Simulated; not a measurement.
## Electronic structure of Al3Ir in real space

```
Al Ir
1.0
     4.45986    0.00000    0.00000
    -2.22993    3.86235    0.00000
     0.00000    0.00000    4.76295
Al Ir
3 1
Direct
  0.33333 0.66667 0.50000
  0.66667 0.33333 0.50000
  0.00000 0.00000 0.00000
  0.00000 0.00000 0.50000
```

Space group P6/mmm; a structure generated by program, which may or may not match a known phase; computed without spin polarisation.

Level of theory: DFT PBE, scalar-relativistic, plane waves, PAW.

Core electrons are frozen (PAW), and the valence fields are smoothed inside the atomic spheres.

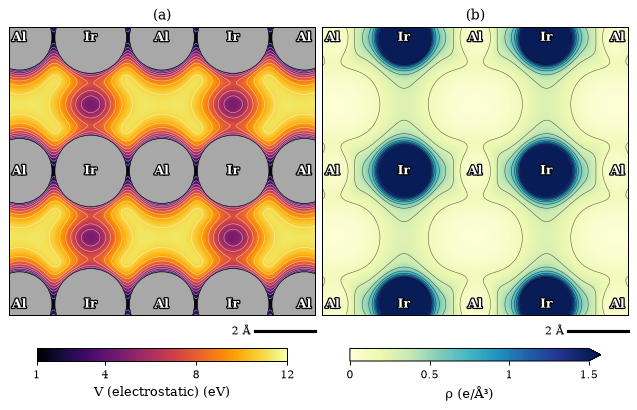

Figure 1. (a) electrostatic potential energy of an electron; (b) valence pseudo-density on the (11̄0) plane of the conventional cell. Grey discs cover the atomic cores in the potential map.

Question: Describe what can be read from this map.

Answer:
- The section cuts through Al and Ir sites.
- Al–Ir (2.38 Å): ρ is about 0.59 e/Å³ halfway.
- Between the atoms the lowest density in this plane is 0.03 e/Å³.
- Outside the cores the potential energy rises away from the atoms and is highest about 2.3 Å from the nearest atoms; its zero is arbitrary.

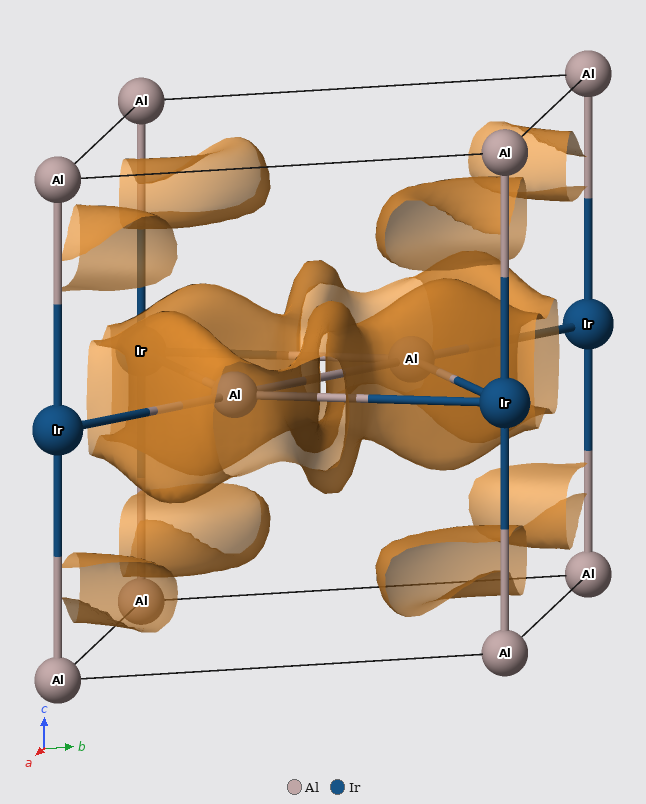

Figure 2. Isosurface of the ELF at 0.6 (orange), seen slightly off an axis. Only the valence region is drawn (cores and ρ < 0.01 e/Å³ removed). Sticks mark near contacts.

Question: What do the ELF domains correspond to?

Answer: The surface consists of two lobes of the valence shell of Al pointing towards Ir (polar bonds) and sheets that run through the cell in two directions, counted in one cell of 4 atoms. Regions shared between cells count once. Profiles from the grid: Al–Ir (2.38 Å): the ELF is about 0.45 at the midpoint. Al–Al (2.57 Å): the ELF peaks at about 0.65 between the atoms.

Question: Metal or insulator at this level of theory?

Answer: It has no gap at the Fermi level in this calculation.

Timing: the PBE cell relaxation behind this (4 atoms in its input) took 29 s on one thread of AMD EPYC 7R43 (Zen 3), with a peak memory of 0.49 GiB. Launch command: `dft run input.yaml --threads 1 --pin off --max-ram 2560MiB --backend cpu --events-out ev --progress --plain --runs-dir out`. The host was shared, and the program was a development build.
